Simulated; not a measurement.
AlN

```
CELL_PARAMETERS angstrom
2.03525 0.00000 -2.03525
0.00000 -2.03525 2.03525
-4.07051 -4.07051 -4.07051
ATOMIC_POSITIONS crystal
Al 0.00000 0.00000 0.99291
Al 0.33333 0.66667 0.65957
Al 0.66667 0.33333 0.32624
N 0.66667 0.33333 0.83333
N 0.00000 0.00000 0.50000
N 0.33333 0.66667 0.16667
```

Space group R3m; changed on purpose from its base cell (atom 1 (Al) moved by [0.028868, 0.028868, 0.028868] Å, PAW files); not relaxed (largest force 0.3 eV/Å).

The calculation used an electronic-structure code, DFT, PBE, PAW with the program's default frozen-core files, scalar-relativistic.

What can the converged valence pseudo-density and electron localisation function tell about the bonding?

Answer. Al–N (2.01 Å): ρ at the midpoint is about 0.54 e/Å³; the ELF peaks at about 0.85 in the valence shell of N, 0.8 Å from its nucleus, and is about 0.80 at the midpoint.
Al–N (2.06 Å): ρ is about 0.49 e/Å³ halfway; the ELF peaks at about 0.85 in the valence shell of N, 0.7 Å from its nucleus, and is about 0.80 at the midpoint.

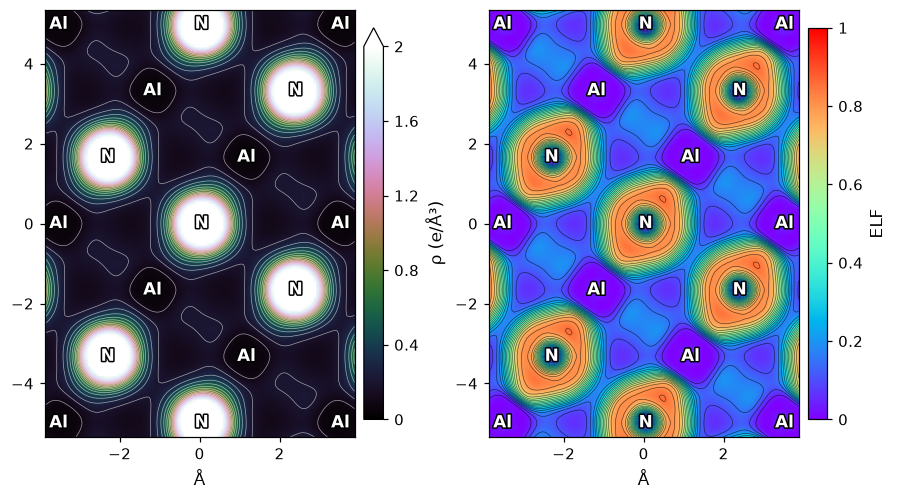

Computed valence pseudo-density and electron localisation function on the (110) plane of the conventional cell, in this order. 

Core electrons are frozen (PAW), and the valence fields are smoothed inside the atomic spheres.

Timing: the run behind this (2 atoms in its input) needed 6.5 s on one thread (processor not recorded). Command: `dft run input.yaml --threads 1 --pin off --max-ram 2048MiB --backend cpu --events-out ev --progress --plain --runs-dir out`. The program was a development build.
